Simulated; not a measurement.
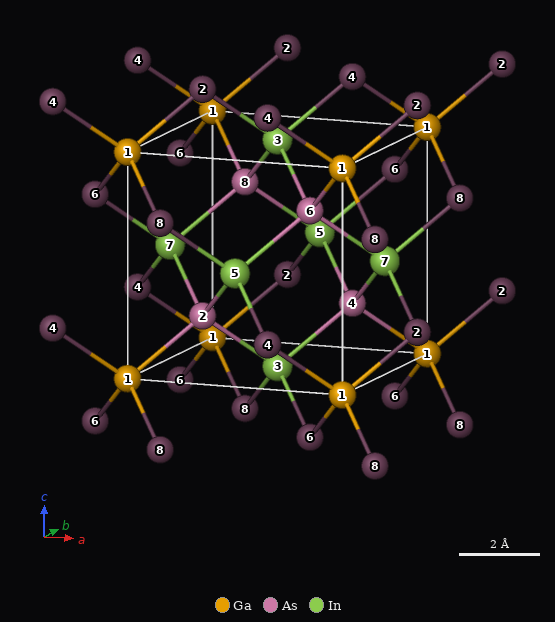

*The input geometry (ball-and-stick view of the cell of the calculation, seen slightly off an axis; neighbours outside the cell are drawn fainter; atoms are numbered from 1 in the order of the input). An atom can appear more than once, as a periodic image.*

Near neighbours in the periodic cell (some may lie outside the picture): Ga has 4 As at 2.52 Å; As has 1 Ga at 2.52 Å and 3 In at 2.52 Å; In has 4 As at 2.52 Å.

In₃GaAs₄: geometry relaxation (part 1 of 2)

The run: geometry relaxation of In₃GaAs₄ (P-43m, 8 atoms in the cell). Method and program: DFT, PBE, plane waves, PAW, no spin polarisation.

The structure was built on a prototype by a generator; it need not be a known phase. Figures and captions count atoms from 1; the log counts them from 0 in places.

## Input
```yaml
crystal:
  lattice:
    - [5.8304871635, 0.0, 0.0]
    - [0.0, 5.8304871635, 0.0]
    - [0.0, 0.0, 5.8304871635]
  atoms:
    - { symbol: Ga, position: [0.0, 0.0, 0.0] }
    - { symbol: As, position: [0.25, 0.25, 0.25] }
    - { symbol: In, position: [0.5, 0.5, 0.0] }
    - { symbol: As, position: [0.75, 0.75, 0.25] }
    - { symbol: In, position: [0.5, 0.0, 0.5] }
    - { symbol: As, position: [0.75, 0.25, 0.75] }
    - { symbol: In, position: [0.0, 0.5, 0.5] }
    - { symbol: As, position: [0.25, 0.75, 0.75] }
kpoints:
  mp_grid: { grid: [4, 4, 4] }
hamiltonian:
  xc: pbe
scf:
  occupations: { method: fermi_dirac, width: 0.02 }
relax:
  f_tol: 0.005
  cell: {}
output:
  write_density: true
  write_potential: true
  elf: true
  volumetric_format: npy
```

Hardware: 4 threads of Arm Neoverse V2, 24 GiB of memory available, shared host.

Launch command:
```bash
dft run input.yaml --threads 4 --pin off --max-ram 6451MiB --backend cpu --events-out ev --progress --plain --runs-dir out
```

## The program's output
```
Engine: dft, aarch64-unknown-linux-gnu
Pseudopotentials: kind: paw
Pseudopotential: Ga, paw, valence charge 13, recommended cutoff 420 eV (normal), Ga.paw
Pseudopotential: As, paw, valence charge 15, recommended cutoff 420 eV (normal), As.paw
Pseudopotential: In, paw, valence charge 13, recommended cutoff 420 eV (normal), In.paw
Functional definition: PBE
  parameter kappa = 0.804
  parameter beta = 0.06672455060314922
  exchange = pbe_x(kappa = kappa, mu = beta*pi^2/3)
  correlation = pbe_c(beta = beta)
Crystal: 8 atoms, lattice volume = 198.205 Å³
Basis set: ecut = 420 eV, 3887 PW (Γ), exchange–correlation on 80×80×80 points (8 copies of the dense FFT grid, shifted against one another)
Bands: 68, of which v1, the nominal top of the filled ones, is band 56 counted from 1 (55 counted from 0)
Symmetry: 24 space group operations
Space group: P-43m (ITA 215), of the structure as read, at distance tolerance 5.8e-5 Å
k-points: 10 of 64 (time reversal used)
Non-local potential: Ga, projectors of the file, l = 0: 2, l = 1: 2, l = 2: 3, l = 3: 1
Non-local potential: As, projectors of the file, l = 0: 2, l = 1: 2, l = 2: 3, l = 3: 1
Non-local potential: In, projectors of the file, l = 0: 2, l = 1: 2, l = 2: 2, l = 3: 2
PAW form: soft (Blöchl's): semilocal exchange-correlation on the pseudo side does not see the compensation charge
PAW one-centre angular grid: Ga, 590 points (default); XC on 64 Gauss nodes
PAW one-centre angular grid: As, 590 points (default); XC on 64 Gauss nodes
PAW one-centre angular grid: In, 590 points (default); XC on 64 Gauss nodes
Initial density: superposition of atomic densities (neutral atoms: chi_scale 0, normalization atom), corrected by the library's trained network
Initial wavefunctions: pseudopotential atomic-orbital guess
Functional: x = pbe(κ = 0.804, μ = 0.2195149727645171), c = pbe(β = 0.06672455060314922)
SCF iter   1: F=—  HF=-40002.234895 eV  |F-HF|=—  |Δ(HF+E_count)|=         —  Δρ=1.79e-3  dr2=1.23e-2  ethr=1.77e-3  ⟨swp⟩=6.4  Hψ=2707  notcnv=0  defer=2
preconditioner: auto → Resta (q_TF=auto, 2.481 Å⁻¹)  ε∞=3.4  [insulator: Δε(μ)=0.198 eV  Ē_g=14.426 eV  σ=0.020 eV  W_gap=0.98  n_scr=56 (ndim 8)  ℏωp=22.4 eV  f_vac=0.080  D(μ)=0.04/eV (n_scr^D=0)  ε∞_Penn≈3.4]
SCF iter   2: F=—  HF=-40002.229247 eV  |F-HF|=—  |Δ(HF+E_count)|=   5.65e-3  Δρ=7.96e-4  dr2=2.41e-3  ethr=1.10e-5  ⟨swp⟩=2.1  Hψ=1212  notcnv=0  defer=59
SCF iter   3: F=—  HF=-40002.228847 eV  |F-HF|=—  |Δ(HF+E_count)|=   4.00e-4  Δρ=2.89e-4  dr2=2.11e-4  ethr=2.16e-6  ⟨swp⟩=2.0  Hψ=1006  notcnv=0  defer=59
SCF iter   4: F=—  HF=-40002.228839 eV  |F-HF|=—  |Δ(HF+E_count)|=   7.78e-6  Δρ=1.34e-4  dr2=5.49e-5  ethr=1.89e-7  ⟨swp⟩=2.0  Hψ=980  notcnv=0  defer=59
SCF iter   5: F=—  HF=-40002.228909 eV  |F-HF|=—  |Δ(HF+E_count)|=   7.02e-5  Δρ=5.42e-5  dr2=9.10e-6  ethr=4.90e-8  ⟨swp⟩=2.0  Hψ=981  notcnv=0  defer=59
SCF iter   6: F=—  HF=-40002.228922 eV  |F-HF|=—  |Δ(HF+E_count)|=   1.24e-5  Δρ=1.60e-5  dr2=5.15e-7  ethr=8.12e-9  ⟨swp⟩=2.0  Hψ=982  notcnv=0  defer=59
SCF iter   7: F=-40002.228923 eV  HF=-40002.228922 eV  |F-HF|=1.61e-7  |Δ(HF+E_count)|=   7.81e-7  Δρ=6.25e-6  dr2=6.19e-8  ethr=8.93e-11  ⟨swp⟩=8.1  Hψ=4323  notcnv=0
SCF 1 converged in 7 iterations: F = -40002.228923 eV  dr2 = 6.19e-8
  greatest PAW one-centre occupation: 0.999 electrons in one spin orbital (limit 2), on the As atom at site 3 (counted from 0), in its partial waves of l = 2
relax step   1: F+E_penalty+E_count = -40002.22892263 eV  Δ(F+E_penalty+E_count) = +0.000e0 eV  max|allowed force component| = 7.399e-1 eV/Å  Δτ_max = 0.0000 Å  P = +9.171 GPa  Ω = 198.205 Å³  (7 SCF iters, dr2 threshold 1.00e-7 eV, accepted)
Crystal: 8 atoms, lattice volume = 229.022 Å³
Basis set: ecut = 420 eV, 4457 PW (Γ), exchange–correlation on 80×80×80 points (8 copies of the dense FFT grid, shifted against one another)
Initial density: handed on by an earlier stage of this run
Initial wavefunctions: those handed on with the density
iter 1 solved again at ethr=1.22e-4 eV; its pass at ethr=3.10e-3 eV (dr2=1.37e-1 eV) is discarded
SCF iter   1: F=—  HF=-40003.089806 eV  |F-HF|=—  |Δ(HF+E_count)|=         —  Δρ=7.93e-3  dr2=1.37e-1  ethr=1.22e-4  ⟨swp⟩=2.7  Hψ=3984  notcnv=0
preconditioner: auto → Resta (q_TF=auto, 2.422 Å⁻¹)  ε∞=3.3  [insulator: Δε(μ)=0.534 eV  Ē_g=13.817 eV  σ=0.020 eV  W_gap=0.67  n_scr=56 (ndim 8)  ℏωp=20.8 eV  f_vac=0.140  D(μ)=1.04/eV (n_scr^D=0)  ε∞_Penn≈3.3]
SCF iter   2: F=—  HF=-40003.078646 eV  |F-HF|=—  |Δ(HF+E_count)|=   1.12e-2  Δρ=4.39e-3  dr2=4.45e-2  ethr=1.22e-4  ⟨swp⟩=2.2  Hψ=829  notcnv=0
SCF iter   3: F=—  HF=-40003.086287 eV  |F-HF|=—  |Δ(HF+E_count)|=   7.64e-3  Δρ=8.18e-4  dr2=2.28e-3  ethr=3.97e-5  ⟨swp⟩=3.0  Hψ=1469  notcnv=0
SCF iter   4: F=—  HF=-40003.086396 eV  |F-HF|=—  |Δ(HF+E_count)|=   1.09e-4  Δρ=5.02e-4  dr2=7.04e-4  ethr=2.04e-6  ⟨swp⟩=2.0  Hψ=1358  notcnv=0
SCF iter   5: F=—  HF=-40003.087418 eV  |F-HF|=—  |Δ(HF+E_count)|=   1.02e-3  Δρ=1.82e-4  dr2=8.48e-5  ethr=6.28e-7  ⟨swp⟩=2.0  Hψ=1136  notcnv=0
SCF iter   6: F=—  HF=-40003.087456 eV  |F-HF|=—  |Δ(HF+E_count)|=   3.76e-5  Δρ=7.63e-5  dr2=1.89e-5  ethr=7.57e-8  ⟨swp⟩=3.0  Hψ=1288  notcnv=0
SCF iter   7: F=—  HF=-40003.087479 eV  |F-HF|=—  |Δ(HF+E_count)|=   2.35e-5  Δρ=2.69e-5  dr2=1.58e-6  ethr=1.69e-8  ⟨swp⟩=2.0  Hψ=1041  notcnv=0
SCF iter   8: F=-40003.087483 eV  HF=-40003.087483 eV  |F-HF|=2.88e-7  |Δ(HF+E_count)|=   3.63e-6  Δρ=7.06e-6  dr2=1.43e-7  ethr=7.14e-10  ⟨swp⟩=9.9  Hψ=4853  notcnv=0
SCF 2 converged in 8 iterations: F = -40003.087483 eV  dr2 = 1.43e-7
relax step   2: F+E_penalty+E_count = -40003.08748295 eV  Δ(F+E_penalty+E_count) = -8.586e-1 eV  max|allowed force component| = 2.403e-1 eV/Å  Δτ_max = 0.1428 Å  P = -0.983 GPa  Ω = 229.022 Å³  energy of the carried Pulay correction = -6.863e-3 eV  (8 SCF iters, dr2 threshold 8.00e-7 eV, accepted)
Crystal: 8 atoms, lattice volume = 225.832 Å³
Basis set: ecut = 420 eV, 4385 PW (Γ), exchange–correlation on 80×80×80 points (8 copies of the dense FFT grid, shifted against one another)
iter 1 solved again at ethr=4.58e-6 eV; its pass at ethr=3.10e-3 eV (dr2=5.13e-3 eV) is discarded
SCF iter   1: F=—  HF=-40003.137544 eV  |F-HF|=—  |Δ(HF+E_count)|=         —  Δρ=1.73e-3  dr2=5.08e-3  ethr=4.58e-6  ⟨swp⟩=2.8  Hψ=3289  notcnv=0
preconditioner: auto → Resta (q_TF=auto, 2.427 Å⁻¹)  ε∞=3.3  [insulator: Δε(μ)=0.469 eV  Ē_g=13.871 eV  σ=0.020 eV  W_gap=0.67  n_scr=56 (ndim 8)  ℏωp=21.0 eV  f_vac=0.106  D(μ)=1.04/eV (n_scr^D=0)  ε∞_Penn≈3.3]
SCF iter   2: F=—  HF=-40003.136857 eV  |F-HF|=—  |Δ(HF+E_count)|=   6.87e-4  Δρ=9.46e-4  dr2=1.57e-3  ethr=4.53e-6  ⟨swp⟩=1.4  Hψ=684  notcnv=0
SCF iter   3: F=—  HF=-40003.136773 eV  |F-HF|=—  |Δ(HF+E_count)|=   8.32e-5  Δρ=1.21e-4  dr2=3.13e-5  ethr=1.40e-6  ⟨swp⟩=2.1  Hψ=1336  notcnv=0
SCF iter   4: F=—  HF=-40003.136781 eV  |F-HF|=—  |Δ(HF+E_count)|=   7.63e-6  Δρ=5.24e-5  dr2=5.63e-6  ethr=2.80e-8  ⟨swp⟩=2.0  Hψ=1241  notcnv=0
SCF iter   5: F=—  HF=-40003.136782 eV  |F-HF|=—  |Δ(HF+E_count)|=   1.50e-6  Δρ=2.39e-5  dr2=1.09e-6  ethr=5.03e-9  ⟨swp⟩=2.9  Hψ=1275  notcnv=0
SCF iter   6: F=-40003.136783 eV  HF=-40003.136783 eV  |F-HF|=1.86e-7  |Δ(HF+E_count)|=   2.25e-7  Δρ=8.37e-6  dr2=2.23e-7  ethr=7.14e-10  ⟨swp⟩=9.0  Hψ=5307  notcnv=0
SCF 3 converged in 6 iterations: F = -40003.136783 eV  dr2 = 2.23e-7
  Residual-converged pass: ⟨swp⟩=1.0  Hψ=720  notcnv=0  max |occ|·‖R‖ = 6.9e-9 eV (tolerance 1.0e-8 eV)  dr2=2.23e-7  dr2_onsite=1.23e-7  max |Δocc| = 1.4e-13
  greatest PAW one-centre occupation: 0.999 electrons in one spin orbital (limit 2), on the As atom at site 7 (counted from 0), in its partial waves of l = 2
relax step   3: F+E_penalty+E_count = -40003.13678290 eV  Δ(F+E_penalty+E_count) = -4.930e-2 eV  max|allowed force component| = 1.965e-2 eV/Å  Δτ_max = 0.0380 Å  P = -0.284 GPa  Ω = 225.832 Å³  energy of the carried Pulay correction = -6.198e-3 eV  (6 SCF iters, dr2 threshold 8.00e-7 eV, accepted)
Crystal: 8 atoms, lattice volume = 224.705 Å³
iter 1 solved again at ethr=1.21e-7 eV; its pass at ethr=3.10e-3 eV (dr2=1.35e-4 eV) is discarded
SCF iter   1: F=—  HF=-40003.138343 eV  |F-HF|=—  |Δ(HF+E_count)|=         —  Δρ=2.27e-4  dr2=1.18e-4  ethr=1.21e-7  ⟨swp⟩=3.1  Hψ=3318  notcnv=0
preconditioner: auto → Resta (q_TF=auto, 2.429 Å⁻¹)  ε∞=3.3  [insulator: Δε(μ)=0.473 eV  Ē_g=13.889 eV  σ=0.020 eV  W_gap=0.67  n_scr=56 (ndim 8)  ℏωp=21.0 eV  f_vac=0.106  D(μ)=1.04/eV (n_scr^D=0)  ε∞_Penn≈3.3]
SCF iter   2: F=—  HF=-40003.138323 eV  |F-HF|=—  |Δ(HF+E_count)|=   1.98e-5  Δρ=1.29e-4  dr2=4.01e-5  ethr=1.05e-7  ⟨swp⟩=1.0  Hψ=680  notcnv=0
SCF iter   3: F=—  HF=-40003.138328 eV  |F-HF|=—  |Δ(HF+E_count)|=   5.13e-6  Δρ=2.36e-5  dr2=1.95e-6  ethr=3.58e-8  ⟨swp⟩=2.0  Hψ=1241  notcnv=0
SCF iter   4: F=—  HF=-40003.138328 eV  |F-HF|=—  |Δ(HF+E_count)|=   2.47e-8  Δρ=1.40e-5  dr2=5.75e-7  ethr=1.74e-9  ⟨swp⟩=2.0  Hψ=1241  notcnv=0
SCF iter   5: F=-40003.138329 eV  HF=-40003.138329 eV  |F-HF|=5.08e-8  |Δ(HF+E_count)|=   8.21e-7  Δρ=3.15e-6  dr2=3.61e-8  ethr=1.80e-10  ⟨swp⟩=9.0  Hψ=4444  notcnv=0
SCF 4 converged in 5 iterations: F = -40003.138329 eV  dr2 = 3.61e-8
relax step   4: F+E_penalty+E_count = -40003.13832914 eV  Δ(F+E_penalty+E_count) = -1.546e-3 eV  max|allowed force component| = 3.407e-3 eV/Å  Δτ_max = 0.0038 Å  P = -0.024 GPa  Ω = 224.705 Å³  energy of the carried Pulay correction = -5.961e-3 eV  (5 SCF iters, dr2 threshold 2.01e-7 eV, accepted)
Basis set: ecut = 420 eV, 4385 PW (Γ), exchange–correlation on 90×90×90 points (8 copies of the dense FFT grid, shifted against one another)
Initial wavefunctions: pseudopotential atomic-orbital guess (no wavefunctions were taken with the density)
iter 1 solved again at ethr=3.34e-7 eV; its pass at ethr=3.10e-3 eV (dr2=3.74e-4 eV) is discarded
SCF iter   1: F=—  HF=-40003.133562 eV  |F-HF|=—  |Δ(HF+E_count)|=         —  Δρ=4.79e-4  dr2=2.35e-5  ethr=3.34e-7  ⟨swp⟩=3.0  Hψ=4026  notcnv=0
preconditioner: auto → Resta (q_TF=auto, 2.429 Å⁻¹)  ε∞=3.3  [insulator: Δε(μ)=0.474 eV  Ē_g=13.890 eV  σ=0.020 eV  W_gap=0.67  n_scr=56 (ndim 8)  ℏωp=21.0 eV  f_vac=0.108  D(μ)=1.04/eV (n_scr^D=0)  ε∞_Penn≈3.3]
SCF iter   2: F=—  HF=-40003.141630 eV  |F-HF|=—  |Δ(HF+E_count)|=   8.07e-3  Δρ=2.42e-4  dr2=5.67e-6  ethr=2.10e-8  ⟨swp⟩=2.9  Hψ=1311  notcnv=0
SCF iter   3: F=—  HF=-40003.144233 eV  |F-HF|=—  |Δ(HF+E_count)|=   2.60e-3  Δρ=4.83e-5  dr2=3.17e-7  ethr=5.06e-9  ⟨swp⟩=2.0  Hψ=1041  notcnv=0
SCF iter   4: F=—  HF=-40003.144336 eV  |F-HF|=—  |Δ(HF+E_count)|=   1.03e-4  Δρ=8.10e-6  dr2=5.91e-8  ethr=2.83e-10  ⟨swp⟩=2.0  Hψ=1041  notcnv=0
SCF iter   5: F=—  HF=-40003.144337 eV  |F-HF|=—  |Δ(HF+E_count)|=   9.88e-7  Δρ=1.77e-6  dr2=5.56e-9  ethr=5.28e-11  ⟨swp⟩=2.0  Hψ=1028  notcnv=0
SCF iter   6: F=—  HF=-40003.144337 eV  |F-HF|=—  |Δ(HF+E_count)|=   6.74e-8  Δρ=5.02e-7  dr2=1.06e-9  ethr=4.96e-12  ⟨swp⟩=2.0  Hψ=1241  notcnv=0
SCF iter   7: F=—  HF=-40003.144337 eV  |F-HF|=—  |Δ(HF+E_count)|=   1.03e-9  Δρ=3.22e-7  dr2=1.72e-10  ethr=1.00e-12  ⟨swp⟩=2.0  Hψ=1241  notcnv=0
SCF iter   8: F=-40003.144337 eV  HF=-40003.144337 eV  |F-HF|=1.46e-11  |Δ(HF+E_count)|=   3.68e-9  Δρ=7.59e-8  dr2=7.10e-12  ethr=1.00e-12  ⟨swp⟩=6.0  Hψ=2883  notcnv=0
SCF 5 converged in 8 iterations: F = -40003.144337 eV  dr2 = 7.10e-12
relax step   5: F+E_penalty+E_count = -40003.14433702 eV  Δ(F+E_penalty+E_count) = -6.008e-3 eV  max|allowed force component| = 3.459e-3 eV/Å  Δτ_max = 0.0000 Å  P = -0.021 GPa  Ω = 224.705 Å³  stress off target by 2.09e-2 GPa  SCF on the basis re-selected at this cell (its energy is not comparable with the rows above)  (8 SCF iters)
```

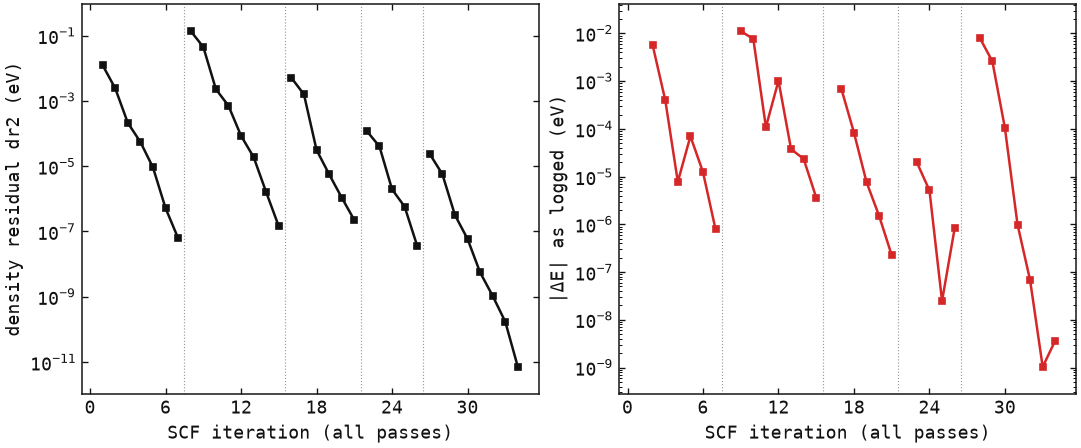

*Convergence of the self-consistent field: density residual dr2 and size of the energy change against the SCF iteration. The dotted lines part the SCF passes of the relaxation: geometry steps, rejected trials and re-solves on a re-selected basis.*

The 5 passes take 5 to 8 iterations each, 34 in all.

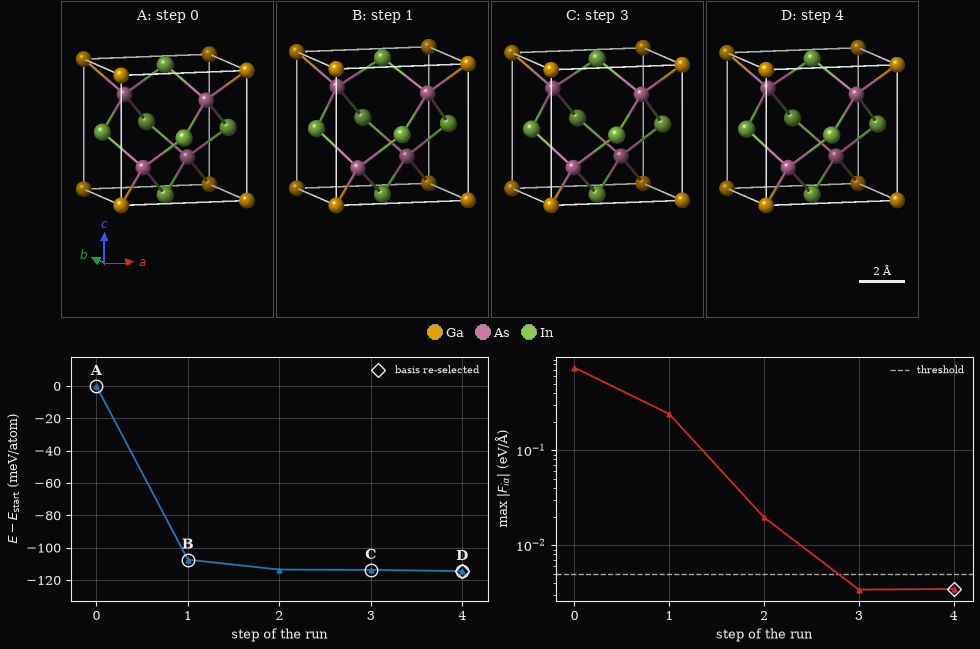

*Frames of the relaxation (ball-and-stick view of the cell of the calculation, seen slightly off an axis) above the curves, on which the letters mark them (the first geometry is step 0 here and step 1 in the log).*

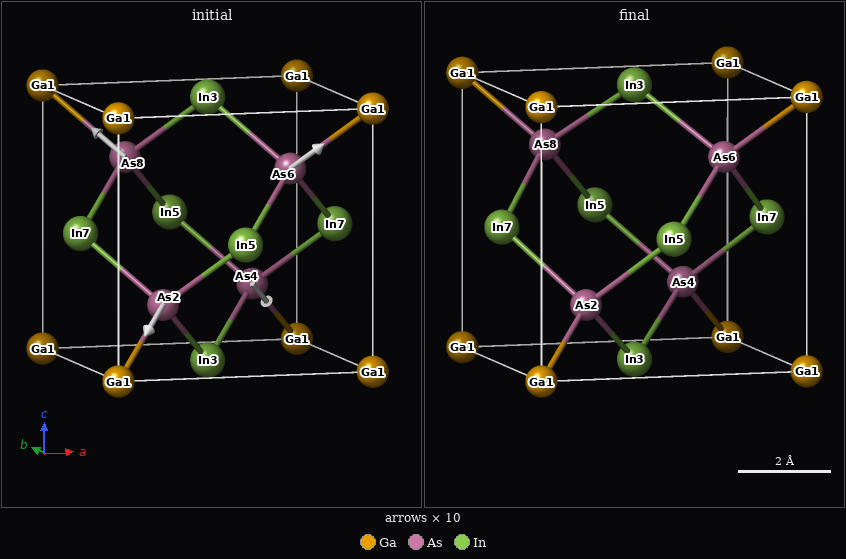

*Before (left) and after (right) the relaxation, at one scale (ball-and-stick view of the cell of the calculation, seen slightly off an axis). The white arrows give the displacements (without the part carried along by the change of the cell), magnified 10 times.*

The largest moves relative to the cell, 0.11 Å, are those of As2, As4, As6 and As8. In and Ga stay in place. The volume changes by +13.4 %, with a = b = c 5.830 → 6.080 Å (+4.3 %). Distances before and after: As2–In3 2.525 → 2.669 Å. Among the angles that change: As2–In3–As4 109.5° → 113.7°, In3–As8–In5 109.5° → 107.3°, Ga1–As8–In3 109.5° → 111.6°. The space group stays P-43m (No. 215). After 3 geometry steps the energy has fallen by 114 meV per atom. Largest force component: 0.74 eV/Å at the start, 0.0035 eV/Å at the end. The pressure goes from 9.17 to −0.02 GPa. A last SCF at the same geometry on a re-selected plane-wave basis shifts the energy by −0.8 meV per atom. (Atoms are counted from 1 in the order of the input.)

```
basis re-selected at this cell: Δ(F+E_penalty+E_count) = -6.008e-3 eV, ΔP = +0.003 GPa vs the last step (what re-selecting the basis moved, of the pressure what is left beyond the Pulay correction that the steps carried, after the strain that the cell walked since its last selection, with what the two solves' SCF thresholds leave and, on support functions, any second-order correction that the steps lacked; it is no measure of the basis error at this ecutwfc). The dense FFT grid was sized anew with the basis: this SCF ran on 45×45×45 points, the steps before it on 40×40×40, so part of this shift can come from that change (see relax.cell in the input reference). This SCF's stress stands 2.09e-2 GPa from its target on what of the cell is left free (relax.cell.stress_tol is 5.00e-2 GPa) and its largest allowed force component is 3.46e-3 eV/Å (relax.f_tol is 5.00e-3 eV/Å): within both
SCF converged after 8 iterations
Free energy (F): -40003.144337 eV
Harris-Foulkes:  -40003.144337 eV  (|F-HF|=1.46e-11)
Internal energy: -40003.143142 eV  (E = F + TS)
E sigma→0 (E₀):  -40003.143740 eV
Entropy (-TS):   -0.001195 eV (-0.149 meV/atom)
Fermi energy:    7.111580 eV
```

Timing: the PBE relaxation behind this (8 atoms in its input) took 15 s on 4 threads of Arm Neoverse V2. The machine was shared with other jobs. The program was a development build.
